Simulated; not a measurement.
**AlGaAs2: density, localisation and related maps**

Input file:

```
crystal:
  lattice:
    - [4.0148433684, 0.0, 0.0]
    - [0.0, 4.0148433684, 0.0]
    - [0.0, 0.0, 11.3256510764]
  atoms:
    - { symbol: Al, position: [0.5, 0.0, 0.8747497825] }
    - { symbol: As, position: [0.5, 0.5, 0.0] }
    - { symbol: Al, position: [0.0, 0.5, 0.1252502175] }
    - { symbol: As, position: [0.0, 0.0, 0.2499918895] }
    - { symbol: Ga, position: [0.5, 0.0, 0.3752897412] }
    - { symbol: As, position: [0.5, 0.5, 0.5] }
    - { symbol: Ga, position: [0.0, 0.5, 0.6247102588] }
    - { symbol: As, position: [0.0, 0.0, 0.7500081105] }
kpoints:
  mp_grid: { grid: [6, 6, 2] }
  band_path:
    path:
      - [0.0, 0.0, 0.0]
      - [0.0, 0.5, 0.0]
      - [0.5, 0.5, 0.0]
      - [0.0, 0.0, 0.5]
      - [0.0, 0.5, 0.5]
      - [0.5, 0.5, 0.5]
    npoints: 1
hamiltonian:
  xc: r2scan
scf:
  occupations: { method: fixed }
  n_extra_bands: 6
output:
  forces: true
  stress: true
  eigenvalues: true
  write_density: true
  write_potential: true
  elf: true
  volumetric_format: npy
```

Run with:

```sh
dft run input.yaml --threads 4 --pin off --max-ram 6451MiB --backend cpu --events-out ev --progress --plain --runs-dir out
```

Below, planes, directions and counts refer to the conventional cell (a = 4.01 Å, b = 4.01 Å, c = 11.33 Å, α = 90.00°, β = 90.00°, γ = 90.00°).

Space group P-4m2; started from the ordered alloy on zincblende lattice prototype, which need not be the ambient phase.

Method: DFT, r2SCAN, plane waves, PAW.

Core electrons are frozen (PAW), and the valence fields are smoothed inside the atomic spheres.

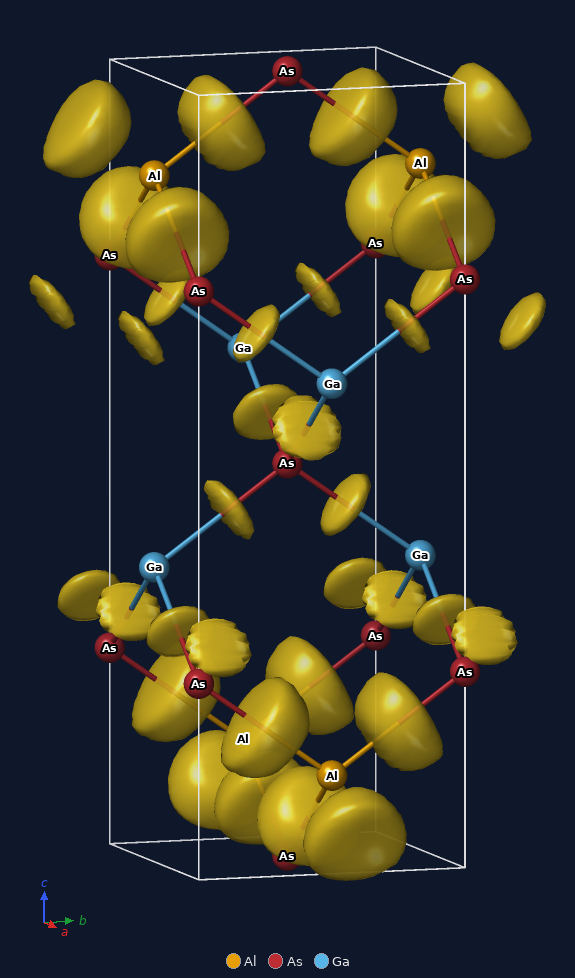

Figure 1. Isosurface of the electron localisation function at 0.75 (yellow), seen slightly off an axis. Only the valence region is drawn (cores and ρ < 0.01 e/Å³ removed). Sticks mark near contacts.

Q: Where are the electrons localised?

A: The ELF exceeds this value in eight regions between bonded Al–As atoms (shared pairs) and eight regions between bonded As–Ga atoms (shared pairs), counted in one cell of 8 atoms. Any copies at cell faces, edges or corners count once. Along the contacts the grid gives the following. Ga–As (2.45 Å): the ELF peaks at about 0.80 between the atoms, as expected for a shared electron pair. Al–As (2.45 Å): the ELF peaks at about 0.95 between the atoms, as expected for a covalent bond.

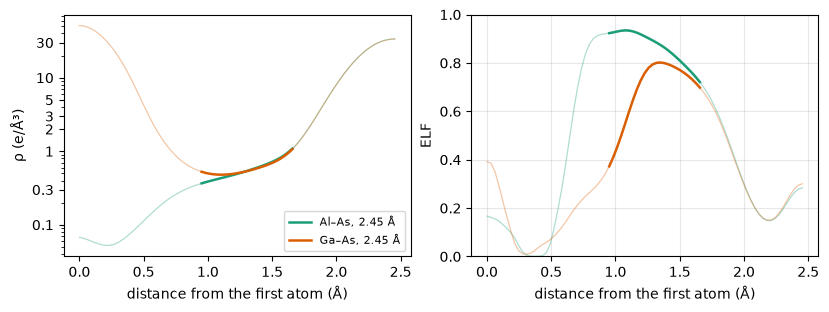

Figure 2. Valence pseudo-density and electron localisation function along straight lines between neighbouring atoms. Thin, pale parts lie inside the atomic spheres.

Q: Compare the contacts.

A: Al–As (2.45 Å): ρ is about 0.49 e/Å³ halfway; the ELF peaks at about 0.95 between the atoms; localised, covalent bonding.
Ga–As (2.45 Å): the density is about 0.5 e/Å³ at the midpoint; the ELF peaks at about 0.80 between the atoms: a covalent bond.

Q: Metal or insulator at this level of theory?

A: It is gapped, with a Kohn–Sham gap of 1.6 eV at the computed k-points (the band edges may lie off the mesh, which would make the gap smaller).

The r2SCAN single point behind this (8 atoms in its input) needed 12 s on 4 threads of Arm Neoverse V2, with a peak memory of 0.94 GiB. The host was shared, and the program was a development build.
